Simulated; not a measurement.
**Mending a single-point calculation on CdTe**

System: CdTe (2 atoms in the cell).
Method of run A: DFT, scan0x, plane waves, PAW.

Text and figures count atoms from 1; the logs count them from 0 in places.

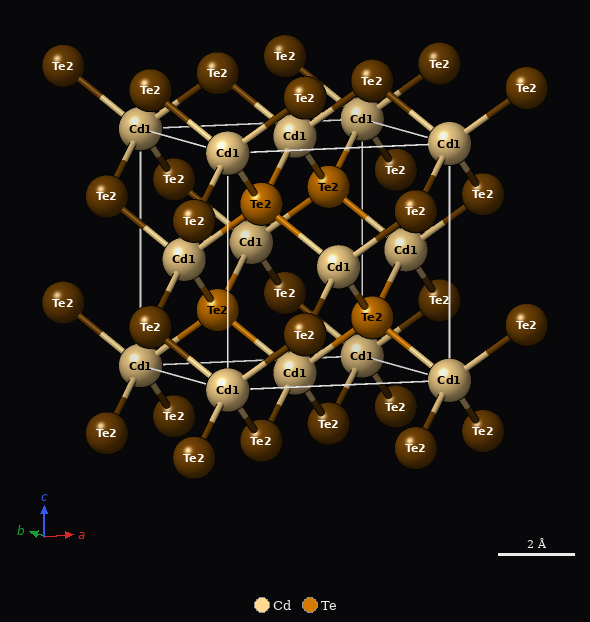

Figure 1. The structure as given in the input (ball-and-stick view of the cell 4 times as large as that of the calculation, set on its symmetry axes, seen slightly off an axis; neighbours outside the cell are drawn fainter; atoms are numbered from 1 in the order of the input). An atom can appear more than once, as a periodic image.

### Input file, run A
```yaml
crystal:
  lattice:
    - [0.0, 3.1382987807, 3.1382987807]
    - [3.1382987807, 0.0, 3.1382987807]
    - [3.1382987807, 3.1382987807, 0.0]
  atoms:
    - { symbol: Cd, position: [0.0, 0.0, 0.0] }
    - { symbol: Te, position: [0.25, 0.25, 0.25] }
kpoints:
  mp_grid: { grid: [12, 12, 12] }
scf:
  occupations: { method: fermi_dirac, width: 0.05 }
  max_iter: 60
hamiltonian:
  xc: scan0x
  pseudopotentials: { kind: paw }
output:
  forces: true
  stress: true
  eigenvalues: true
  populations: true
```

Command:
```bash
dft run input.yaml --threads 1 --pin off --max-ram 2048MiB --backend cpu --events-out ev --progress --plain --runs-dir out
```

Hardware: 1 thread of Intel Xeon @ 2.50GHz (Skylake/Cascade Lake), 189 GiB of memory available, shared host.

### Output (run A)
```
Error: YAML parse error: error: line 15 column 7: hamiltonian.xc: unknown variant `scan0x`, expected one of `lda`, `lda-pw`, `pw92`, `pbe`, `pbesol`, `rpbe`, `revpbe`, `blyp`, `pbe0`, `revpbe0`, `b3lyp`, `b3lyp5`, `hse06`, `wpbeh`, `hiss`, `lc_wpbe`, `cam_b3lyp`, `hf`, `r2scan`, `r2scanh`, `r2scan0`, `r2scan50`
  --> <input>:15:7
   |
13 |   max_iter: 60
14 | hamiltonian:
15 |   xc: scan0x
   |       ^ hamiltonian.xc: unknown variant `scan0x`, expected one of `lda`, `lda-pw`, `pw92`, `pbe`, `pbesol`, `rpbe`, `revpbe`, `blyp`, `pbe0`, `revpbe0`, `b3lyp`, `b3lyp5`, `hse06`, `wpbeh`, `hiss`, `lc_wpbe`, `cam_b3lyp`, `hf`, `r2scan`, `r2scanh`, `r2scan0`, `r2scan50`
16 |   pseudopotentials: { kind: paw }
17 | output:
   |
```

Question: Diagnose this run and give a change of the input that cures it.

Answer: This input holds a deliberate fault: an unknown functional (`hamiltonian.xc`). The program refused the input: “YAML parse error: error: line 15 column 7: hamiltonian.xc: unknown variant `scan0x`, expected one of `lda`, `lda-pw`, `pw92`, `pbe`, `pbesol`, `rpbe`, `revpbe`, `blyp`, `pbe0`, `revpbe0`, `b3lyp`, `b3lyp5`, `hse06`, `wpbeh`, `hiss`, `lc_wpbe`, `cam_b3lyp`, `hf`, `r2scan`, `r2scanh`, `r2scan0`, `r2scan50` …”

A run of the same system that converges differs from this input as follows (lines with − go, lines with + come):
```diff
-  max_iter: 60
-  xc: scan0x
+  xc: lda
```

### Output, shortened to warnings, some set-up lines, iterations and results (run B)
```
Basis set: ecut = 420 eV, 1243 PW (Γ)
Symmetry: 24 space group operations
k-points: 72 of 1728 (time reversal used)
Initial density: superposition of atomic densities (neutral atoms: chi_scale 0, normalization atom), corrected by the library's trained network
[...]
SCF iter   1: F=—  HF=-14945.779581 eV  |F-HF|=—  |Δ(HF+E_count)|=         —  Δρ=6.64e-3  dr2=1.89e-2  ethr=1.77e-3  ⟨swp⟩=6.1  Hψ=7534  notcnv=0
SCF iter   2: F=—  HF=-14945.773053 eV  |F-HF|=—  |Δ(HF+E_count)|=   6.53e-3  Δρ=2.19e-3  dr2=1.32e-3  ethr=5.25e-5  ⟨swp⟩=3.0  Hψ=3744  notcnv=0
SCF iter   3: F=—  HF=-14945.772931 eV  |F-HF|=—  |Δ(HF+E_count)|=   1.22e-4  Δρ=1.06e-3  dr2=3.08e-4  ethr=3.66e-6  ⟨swp⟩=2.1  Hψ=2154  notcnv=0
SCF iter   4: F=—  HF=-14945.772920 eV  |F-HF|=—  |Δ(HF+E_count)|=   1.14e-5  Δρ=2.97e-4  dr2=4.18e-5  ethr=8.54e-7  ⟨swp⟩=2.0  Hψ=2107  notcnv=0
SCF iter   5: F=—  HF=-14945.772901 eV  |F-HF|=—  |Δ(HF+E_count)|=   1.87e-5  Δρ=2.03e-5  dr2=2.50e-7  ethr=1.16e-7  ⟨swp⟩=2.0  Hψ=2190  notcnv=0
SCF iter   6: F=-14945.772901 eV  HF=-14945.772901 eV  |F-HF|=1.84e-8  |Δ(HF+E_count)|=   6.88e-8  Δρ=7.13e-6  dr2=2.06e-8  ethr=2.78e-10  ⟨swp⟩=6.5  Hψ=7098  notcnv=0
SCF 1 converged in 6 iterations: F = -14945.772901 eV  dr2 = 2.06e-8
SCF converged after 6 iterations
Free energy (F): -14945.772901 eV
Harris-Foulkes:  -14945.772901 eV  (|F-HF|=1.84e-8)
Internal energy: -14945.772900 eV  (E = F + TS)
E sigma→0 (E₀):  -14945.772900 eV
Entropy (-TS):   -0.000001 eV (-0.001 meV/atom)
Fermi energy:    9.037071 eV
--- Per-component energies (eV) ---
  E_band       = -758.750932
  E_kinetic    = 689.091925
  E_local      = -5218.979383  (includes V_loc(G=0)·N_el)
  E_nonlocal   = -263.956676
  E_hartree    = 2643.381621
  E_xc         = -300.474353
  E_vxc        = -327.735513  (∫ρ·V_xc dr)
  E_paw        = -8457.481871  (= ΣΔE_a)
  E_vpaw       = -923.939960  (= ΣTr[D̂ρ^β])
  E_aug_tail   = -0.000166  (compensation charges beyond the density's cutoff)
  E_ewald      = -4038.799227
  E_core_change = 1.445230  (= ΣΔE_core)
  E_smearing   = -0.000001  (= −TS)
  E_closure    = -0.000000  (closes the sum)
  Σ components = -14945.772901   (vs F -14945.772901, Δ=0.00e0)
--- Forces (eV/Å), atoms counted from 1 ---
  atom   1  Cd     0.00000000     0.00000000     0.00000000
  atom   2  Te    -0.00000000     0.00000000    -0.00000000
  max |Σ_I F_I| component: 1.11e-16 eV/Å
--- Stress (GPa, compression-positive) ---
        3.350333       0.000000      -0.000000
        0.000000       3.350333       0.000000
       -0.000000       0.000000       3.350333
  P = ⅓ Tr σ = 3.3503 GPa (33.503 kbar)
--- Löwdin populations: 2 sites ---
  site symbol       q [e]
     0     Cd     18.8456
     1     Te     16.9148
  spilling = 0.006656 (of n_electrons = 36.000000)
```

### The two runs side by side

| quantity | run A | run B |
| --- | --- | --- |
| outcome | refused | converged |
| free energy per atom (eV) | – | −7472.8865 |
| pressure (GPa) | – | 3.35 |
| volume per atom (Å³) | – | 30.91 |
| largest force (eV/Å) | – | 0.000 |
| SCF iterations | – | 6 |
| irreducible k-points | – | 72 |
| plane waves at Γ | – | 1243 |
